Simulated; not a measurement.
**Ru: density, localisation and related maps**

Input file:

```
crystal:
  lattice:
    - [-1.5916353063, 1.5916353063, 1.5916353063]
    - [1.5916353063, -1.5916353063, 1.5916353063]
    - [1.5916353063, 1.5916353063, -1.5916353063]
  atoms:
    - { symbol: Ru, position: [0.0, 0.0, 0.0], spin: 1.333 }
hamiltonian:
  xc: r2scan
  pseudopotentials:
    kind: paw
    paw:
      Ru: "pseudopotentials/Ru.paw"
basis:
  ecutwfc: 500
  fft_grid_basis: typed
kpoints:
  mp_grid: { grid: [16, 16, 16], shift: [0, 0, 0] }
magnetization:
  spin_polarized: true
scf:
  occupations: { method: fermi_dirac, width: 0.05 }
  lower_state_search: "off"
output:
  stress: true
  write_density: true
  write_potential: true
  elf: true
  volumetric_format: npy
```

Run with:

```sh
dft run input.yaml --threads 2 --pin off --max-ram 6144MiB --backend cpu --events-out ev --progress --plain --runs-dir out
```

Below, planes, directions and counts refer to the conventional cell (a = 3.18 Å, b = 3.18 Å, c = 3.18 Å, α = 90.00°, β = 90.00°, γ = 90.00°).

Space group Im-3m; set up as Ru, bcc; a generated structure, not necessarily the stable one; changed on purpose from its base cell (volume × 1.12); computed pressure about −20 GPa in this cell; spin-polarised.

Computed with DFT, r2SCAN, plane waves (500 eV) with PAW, scalar-relativistic.

The density is the valence pseudo-density of a PAW calculation; it isn't the true density close to the nuclei.

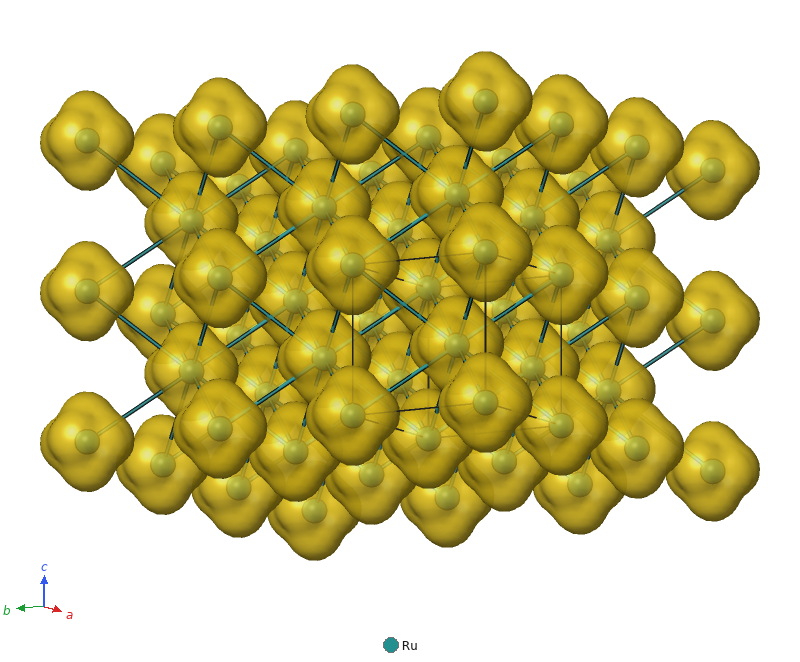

Figure 1. Isosurfaces of the magnetisation density (up minus down) at +0.15 (yellow) and −0.15 e/Å³ (cyan), seen at an oblique angle. Sticks mark near contacts.

Question: Where is the spin, and how is it ordered?

Answer: The largest spin moments sit on Ru: +1.6 μB (×2) in one cell of 2 atoms: parallel main moments, as the calculation's own cell holds one site of this kind. The cell of the calculation (1 atoms) carries 1.6 μB of net spin moment. Only one sign reaches the isovalue.

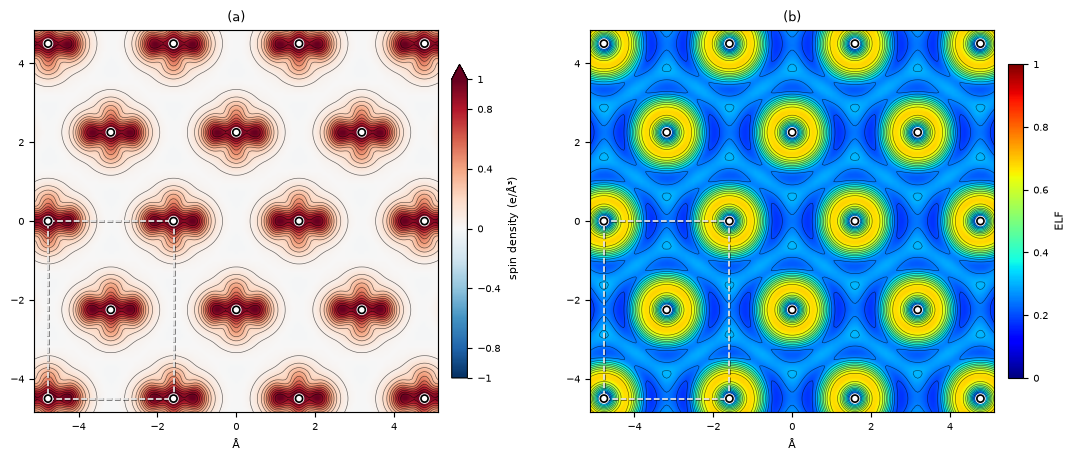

Figure 2. (a) spin density; (b) ELF on the (110) plane of the conventional cell. Circles mark the nuclei in the plane (Ru).

Question: Describe what can be read from this map.

Answer:
- Atoms in the plane: Ru.
- Ru–Ru (2.76 Å): the ELF is about 0.30 at the midpoint (no localised pair shows between them).
- The features right at Ru lie inside the PAW spheres, where the map follows smoothed inner orbitals and isn't to be read closely.

Question: Does the calculation give a band gap?

Answer: It is gapless in this calculation (a metal or semimetal).

Time and hardware: a run of the r2SCAN equation of state behind this needed 12 s (wall time) on 2 threads of Arm Neoverse V1, with a peak memory of 0.37 GiB. The host was shared, and the program was a development build.
